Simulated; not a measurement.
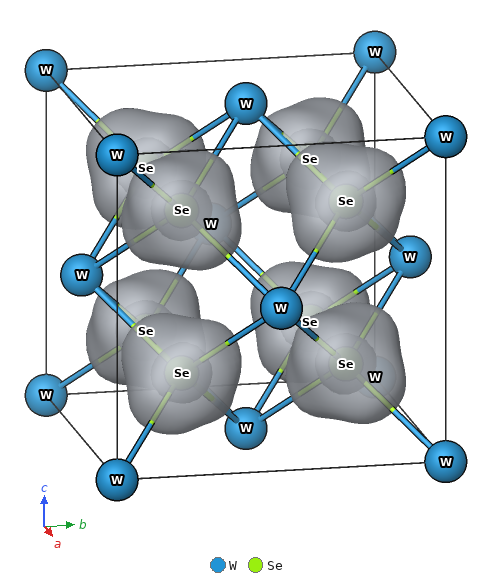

Figure 1: WSe2. Isosurface of the ELF at 0.65 (grey), seen slightly off an axis. Core shells and regions of very low density are left out. Sticks mark near contacts.

Space group Fm-3m; started from the fluorite prototype, which need not be the ambient phase.

The calculation used DFT, PBE, plane waves, PAW.

Input file:

```
crystal:
  lattice:
    - [0.0, 3.0924832564, 3.0924832564]
    - [3.0924832564, 0.0, 3.0924832564]
    - [3.0924832564, 3.0924832564, 0.0]
  atoms:
    - { symbol: W, position: [0.0, 0.0, 0.0] }
    - { symbol: Se, position: [0.25, 0.25, 0.25] }
    - { symbol: Se, position: [0.75, 0.75, 0.75] }
kpoints:
  mp_grid: { grid: [6, 6, 6] }
hamiltonian:
  xc: pbe
scf:
  occupations: { method: fermi_dirac, width: 0.02 }
  n_extra_bands: 4
output:
  forces: true
  stress: true
  eigenvalues: true
  write_density: true
  write_potential: true
  elf: true
  volumetric_format: npy
```

Command:

```sh
dft run input.yaml --threads 4 --pin off --max-ram 3686MiB --backend cpu --events-out ev --progress --plain --runs-dir out
```

Below, planes, directions and counts refer to the conventional cell (a = 6.18 Å, b = 6.18 Å, c = 6.18 Å, α = 90.00°, β = 90.00°, γ = 90.00°).

Describe the localisation domains.

Answer. The ELF exceeds this value in eight regions wrapped around Se (the valence shell of each), counted in one cell of 12 atoms. Regions shared between cells count once. Along the contacts the grid gives the following. W–Se (2.68 Å): the ELF is about 0.50 at the midpoint.

Time and hardware: the PBE single point behind this (3 atoms in its input) took 1.8 s of wall time on 4 threads of Arm Neoverse N1, with a peak memory of 0.4 GiB. The host was shared with other jobs. The program was a development build.
